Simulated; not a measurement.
System: Ta.

Input file:

```
crystal:
  lattice:
    - [0.0, 2.9732636391, 2.9732636391]
    - [2.9732636391, 0.0, 2.9732636391]
    - [2.9732636391, 2.9732636391, 0.0]
  atoms:
    - { symbol: Ta, position: [0.125, 0.125, 0.125] }
    - { symbol: Ta, position: [0.875, 0.875, 0.875] }
hamiltonian:
  xc: blyp
  pseudopotentials:
    kind: paw
    paw:
      Ta: "pseudopotentials/Ta.paw"
basis:
  ecutwfc: 420
  fft_grid_basis: typed
kpoints:
  mp_grid: { grid: [10, 10, 10], shift: [0, 0, 0] }
magnetization:
  spin_polarized: false
scf:
  occupations: { method: fermi_dirac, width: 0.1 }
  lower_state_search: "off"
output:
  stress: true
  write_density: true
  write_potential: true
  elf: true
  volumetric_format: npy
```

Below, planes, directions and counts refer to the conventional cell (a = 5.95 Å, b = 5.95 Å, c = 5.95 Å, α = 90.00°, β = 90.00°, γ = 90.00°).

Space group Fd-3m; set up as Ta, diamond; a generated structure, not necessarily the stable one; changed on purpose from its base cell (volume × 0.88); computed pressure about 10 GPa in this cell.

Level of theory: DFT, BLYP, plane waves (420 eV) with PAW, scalar-relativistic.

What will maps of the valence pseudo-density and electron localisation function show?

Ta–Ta (2.57 Å): the density is about 0.53 e/Å³ at the midpoint; the ELF is about 0.40 at the midpoint.

Metal or insulator at this level of theory?

It has no gap at the Fermi level at this level of theory.

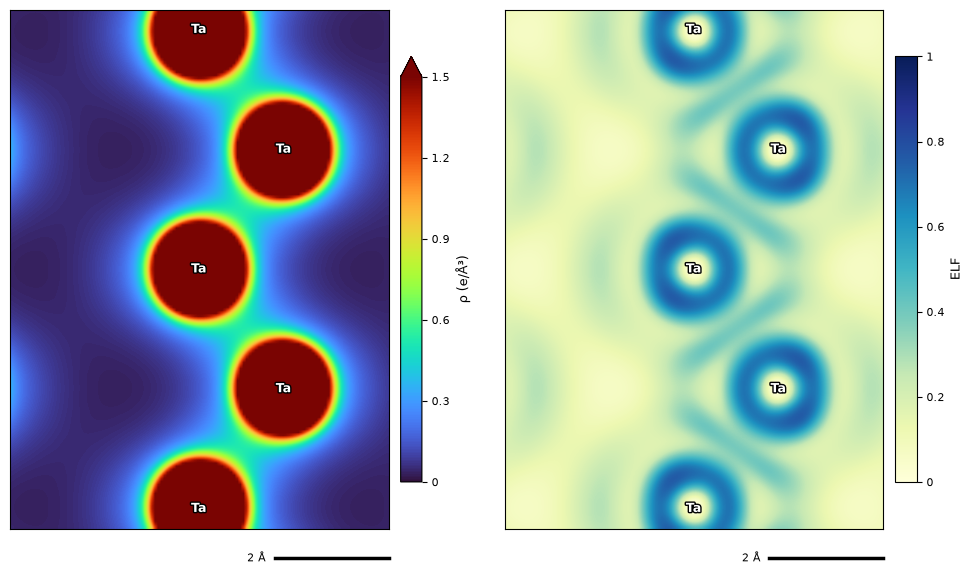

Computed valence pseudo-density and electron localisation function on the (101) plane of the conventional cell, in this order. 

Timing: the BLYP equation of state behind this (2 atoms in its input) took 1.4 s of wall time on 2 threads of Intel Xeon Platinum 8375C (Ice Lake). The host was shared, so the time is rough. The program was a development build.
